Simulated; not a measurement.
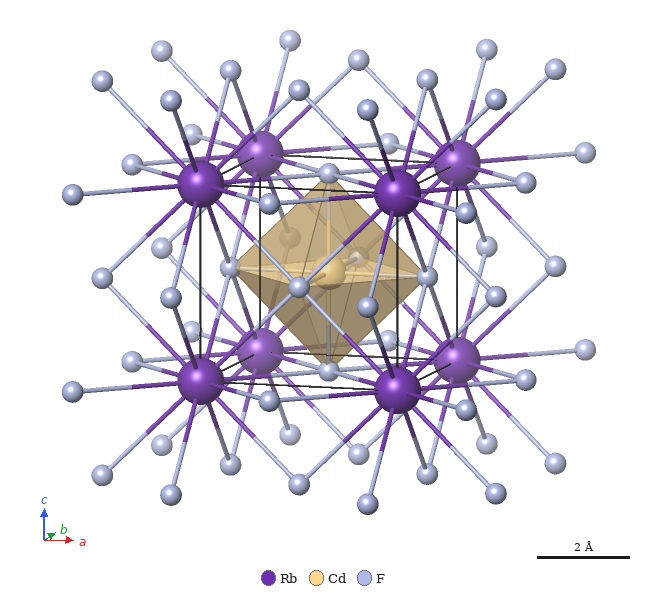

Structure drawing (polyhedral), viewed slightly off an axis. The lines enclose the conventional unit cell; boundary atoms appear with their images. A few atoms beyond the faces are included.

RbCdF₃, space group P4/mmm (No. 123), a = 4.503 Å, b = 4.503 Å, c = 4.369 Å, α = 90.00°, β = 90.00°, γ = 90.00°. The initial geometry was a structure type filled with these elements by a generator (whether the compound takes this form wasn't checked). The cell was then strained or its atoms displaced on purpose. It went into a calculation with the program.

This one geometry was computed with an electronic-structure code (DFT, plane waves, PAW) at three levels of theory: HSE06, PBE and r2SCAN. It was relaxed with r2SCAN and then strained.

Q: Which level gives the highest pressure at this volume, and what does that say about its equilibrium volume?

A: Highest: PBE (1.5 GPa), which points to the largest equilibrium volume. Lowest, with the smallest volume: r2SCAN (-1.7 GPa). Levels within 0.5 GPa of each other can't be told apart.

Q: How does the band gap change with the level of theory?

A: PBE: a gap of 3.12 eV, indirect; r2SCAN: a gap of 3.84 eV, indirect; HSE06: a gap of 5.11 eV, indirect.

Q: Collect the results in a table.

A:
| level | cutoff (eV) | k-mesh of the run's cell | gap (eV) | pressure (GPa) |
| --- | --- | --- | --- | --- |
| HSE06 | 420 | 4×4×4 | 5.11 | -0.4 |
| PBE | 420 | 6×6×6 | 3.12 | 1.5 |
| r2SCAN | 500 | 6×6×6 | 3.84 | -1.7 |

Gaps are taken on the k-mesh, the band path or extra points of each run.

Wall-clock times with 5 atoms in the input: PBE single point, 1.9 s; r2SCAN single point, 5.2 s; HSE06 single point, 29 s. They ran on 4 threads of Arm Neoverse V1. Launch command: `dft run input.yaml --threads 4 --pin off --max-ram 4608MiB --backend cpu --events-out ev --progress --plain --runs-dir out`. The times give a sense of scale, and aren't a controlled comparison. The hosts were shared with other jobs. The program was a development build.
